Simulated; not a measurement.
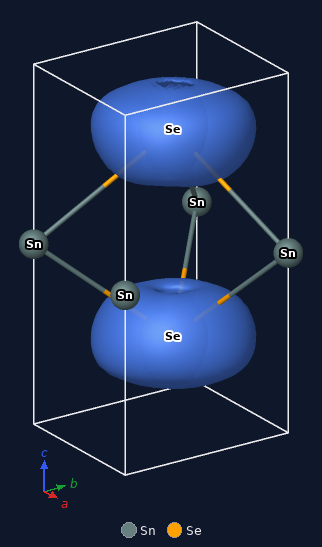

Figure. SnSe$_{2}$. Isosurface of the electron localisation function at 0.7 (blue), seen slightly off an axis. Only the valence region is drawn (cores and ρ < 0.01 e/Å³ removed). Sticks mark near contacts.

Space group P-6m2; a structure generated by program, which may or may not match a known phase.

These are results of an electronic-structure code, DFT PBE+D3(BJ), scalar-relativistic, plane waves, PAW, not measurements.

In a PAW calculation such maps are meaningful between the atoms, not at the nuclei.

> Describe the localisation domains.

At this value the surface marks out two regions wrapped around Se (the valence shell of each), counted in one cell of 3 atoms. Any copies at cell faces, edges or corners count once.

Values along the shortest contacts:
Se–Se (2.49 Å): the ELF peaks at about 0.70 between the atoms. Sn–Se (2.91 Å): the ELF is about 0.45 at the midpoint and 0.30 at its lowest between the atoms.

> Does the calculation give a band gap?

It is gapped, with a Kohn–Sham gap of 0.67 eV on the k-point mesh (the band edges may lie off the mesh, which would make the gap smaller).

Cost: the PBE+D3(BJ) cell relaxation behind this (3 atoms in its input) took 63 s of wall time on one thread of Intel Xeon Platinum 8259CL (Skylake/Cascade Lake), with a peak memory of 0.47 GiB. The host was shared, so the time is rough. The program was a development build.
